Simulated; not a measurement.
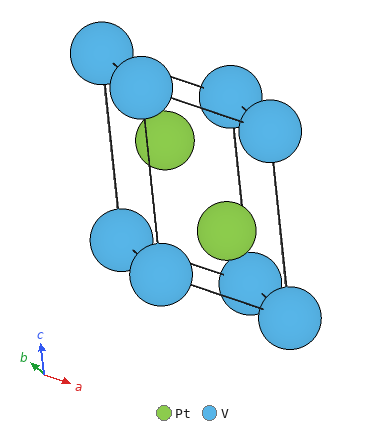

Shown here is a spheres-only view of the crystal, taken slightly off an axis. Thin lines show the simulation cell, with boundary atoms drawn in all their periodic places.

```yaml
crystal:
  lattice:
    - [0.00000, 0.00000, 3.88168]
    - [2.75186, 0.00000, 0.00000]
    - [1.37593, 4.15529, -1.94084]
  atoms:
    - { symbol: Pt, position: [0.33700, 0.66300, 0.67400] }
    - { symbol: Pt, position: [0.66300, 0.33700, 0.32600] }
    - { symbol: V, position: [0.00000, 0.00000, 0.00000] }
```

Electronic-structure method: DFT, PAW plane waves, PBE, spin-orbit. Parameters: plane-wave cutoff 420 eV, a 7×7×7 sampling of the Brillouin zone, Fermi-Dirac smearing of 0.1 eV, spinor wavefunctions.

Predict the Bader charges.

Answer. V +1.21 e; Pt -0.61 e.

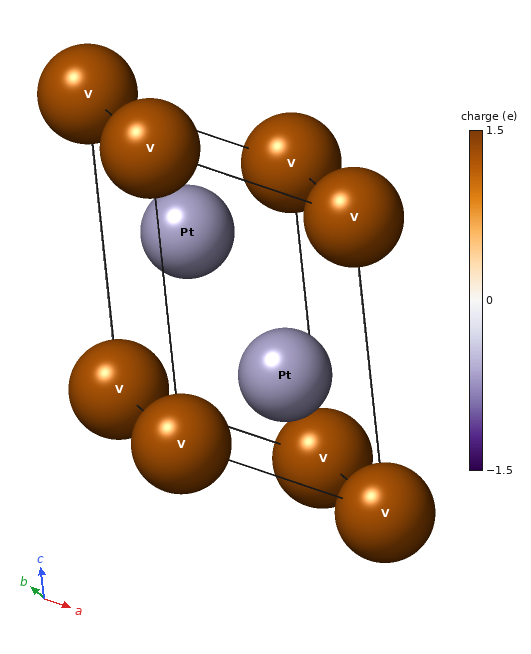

The atoms coloured by those charges.

The structure is a generated cell, made by putting these elements into a known structure type (the compound may or may not exist in this form); no relaxation was done. A calculation with the program used it as input.

Time and hardware: the run behind this (3 atoms in its input) needed 4.9 min on 2 threads (processor not recorded). The program was a development build.
